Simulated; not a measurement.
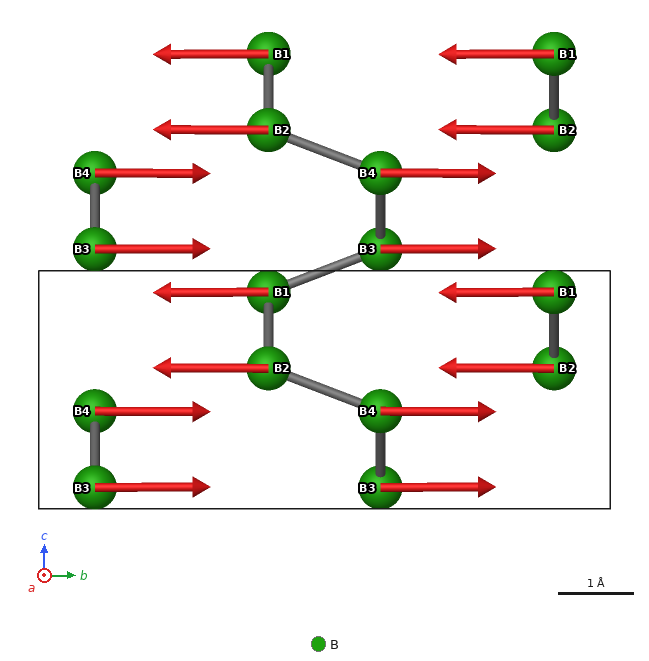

This is a relaxation of crystalline B (built on the black phosphorus_64 type) (coarse preliminary run). The starting structure is drawn; red arrows show the displacements (the part carried along by the change of the cell is left out), 5 times their true length.

A ball-and-stick model of the conventional cell (2 times the calculation's cell), repeated 1 × 1 × 2 with one cell outlined, seen along the a axis. Lengths and directions refer to the drawn axes.

Case: black phosphorus type (Cmce, No. 64).

Computed with an electronic-structure code, DFT PBE, scalar-relativistic, plane waves, PAW.

Input file:
```yaml
crystal:
  lattice:
    - [1.2026589084, -3.8150811294, 0.0]
    - [1.2026589084, 3.8150811294, 0.0]
    - [0.0, 0.0, 3.1828676851]
  atoms:
    - { symbol: B, position: [0.098, 0.902, 0.91] }
    - { symbol: B, position: [0.598, 0.402, 0.59] }
    - { symbol: B, position: [0.902, 0.098, 0.09] }
    - { symbol: B, position: [0.402, 0.598, 0.41] }
basis:
  ecutwfc: 420
kpoints:
  mp_grid: { grid: [8, 8, 6] }
hamiltonian:
  xc: pbe
scf:
  occupations: { method: gaussian, width: 0.1 }
  lower_state_search: "off"
output:
  forces: true
  stress: true
  eigenvalues: true
relax:
  adjacent_minimum: "off"
  f_tol: 0.04
  max_steps: 70
  cell: { stress_tol: 0.4 }
```

What happened in the run?

The energy falls by 5.873 eV per cell of the calculation in 15 accepted moves (17 points after the start). Largest force component: 2.1 eV/Å at the start, 0.002 eV/Å at the end. Pressure: 43.23 GPa at the start and 0.02 GPa at the end. At 2 points the geometry stayed and the basis and grid were re-selected for the new cell (energy shift of 44.7 meV per cell of the calculation at most each time). The largest moves relative to the cell, 0.31 Å, are those of B1, B2, B3 and B4. B2 goes along −b. The drawn cell changes as follows: a 2.405 → 2.940 Å (+22.2 %), b 7.630 → 5.324 Å (−30.2 %), c 3.183 → 3.263 Å (+2.5 %); the volume changes by −12.6 %. Near-neighbour distances that change, for instance: B1–B4 2.813 → 1.913 Å, B1–B3 2.675 → 1.873 Å, B1–B2 1.576 → 1.802 Å, B1–B3 (another image) 1.601 → 1.765 Å. New near contacts form: B1–B3 (2.67 → 1.87 Å), B1–B4 (2.81 → 1.91 Å), B2–B3 (2.81 → 1.91 Å), B2–B4 (2.67 → 1.87 Å). Among the angles between lasting bonds that change: B2–B1–B2 99.5° → 109.4°, B2–B1–B3 103.4° → 101.1°. The space group stays Cmce (No. 64).

Timing: the PBE cell relaxation behind this (4 atoms in its input) took 34 s on one thread (processor not recorded). The program was a development build.
